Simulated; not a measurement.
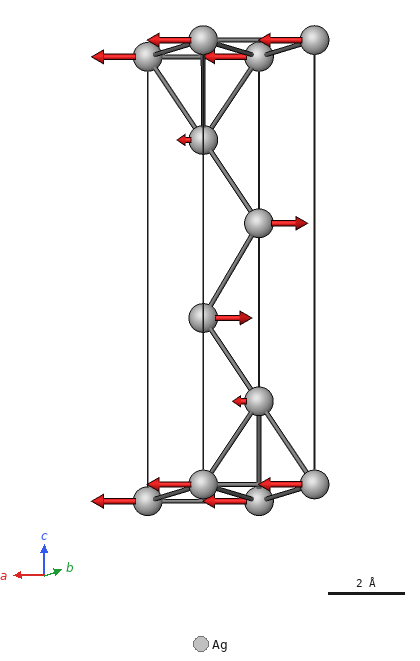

Lattice vibrations of a crystal of Ag (a generated structure), space group P-3m1 (No. 164), at the zone centre. The optical levels lie at 41 (×2), 41 (×2), 65 (×2), 69 (×2), 98, 98, 152, 154 cm⁻¹. One mode is drawn. Displacements are drawn as red arrows; their common scale and sign are arbitrary. The picture is a ball-and-stick view of the cell of the calculation, seen from a free direction.

Theory: DFT PBE, scalar-relativistic, plane waves, PAW. Settings: plane-wave cutoff 420 eV; k-point mesh 12 × 12 × 4; occupations fermi dirac; smearing width 0.15 eV; no spin polarisation.

The frequencies depend somewhat on the k-mesh and the smearing.

Which of these frequencies is the drawn mode's?

Answer. The level at 41 cm⁻¹. This is the E_u mode (doubly degenerate; one member of the set is drawn), the lowest optical level, infrared-active by symmetry. All motion is along a; atoms of one kind move against one another, with no net shift of their sublattice. The crystal is a metal, so free carriers screen the infrared response.

Cost: the PBE phonon run behind this took 15 min (wall time) on one thread of Intel Xeon at 2.7 GHz, with a peak memory of 1.8 GiB. Command: `dft run input.yaml --threads 1 --pin off --max-ram 2560MiB --backend cpu --events-out ev --progress --plain --runs-dir out`. The host was shared, and the program was a development build.
